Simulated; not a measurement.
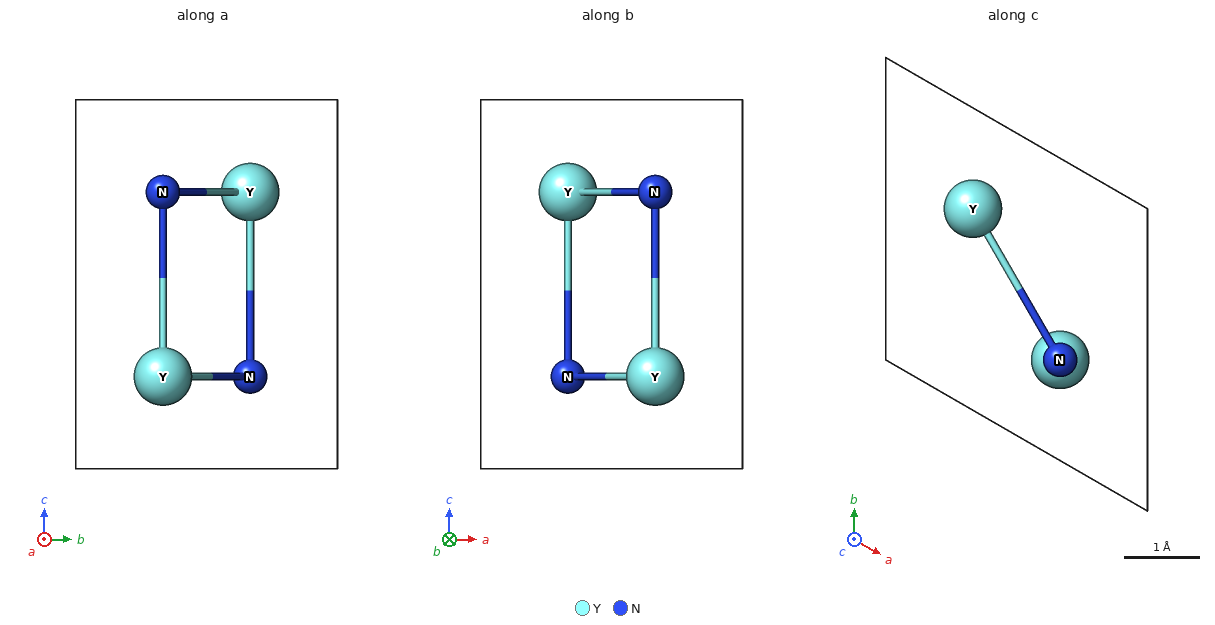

Shown here is a ball-and-stick view of the crystal, taken along the a axis, along the b axis and along the c axis. The frame is the conventional unit cell; atoms at its boundary are shown with their periodic copies.

Lattice parameters: a = 4.059 Å, b = 4.059 Å, c = 4.953 Å, α = 90.00°, β = 90.00°, γ = 120.00°.

Question: Write down what is shown as a table of Wyckoff sites.

Answer: Space group P6_3/mmc (No. 194).
```json
{"atom": "Y", "site": "2d", "x": "0.3333", "y": "0.6667", "z": "0.7500"}
{"atom": "N", "site": "2c", "x": "0.3333", "y": "0.6667", "z": "0.2500"}
```

The model was built from a structure type filled with these elements by a generator (whether the compound takes this form wasn't checked). The cell was then strained or its atoms displaced on purpose. The program was used for an electronic-structure calculation on it.

Time and hardware: the run behind this (4 atoms in its input) took 6 s (wall time) on one NVIDIA H100 GPU, with 2 threads of AMD EPYC 7R13 (Zen 3). The host was shared, so the time is rough. The program was a development build.
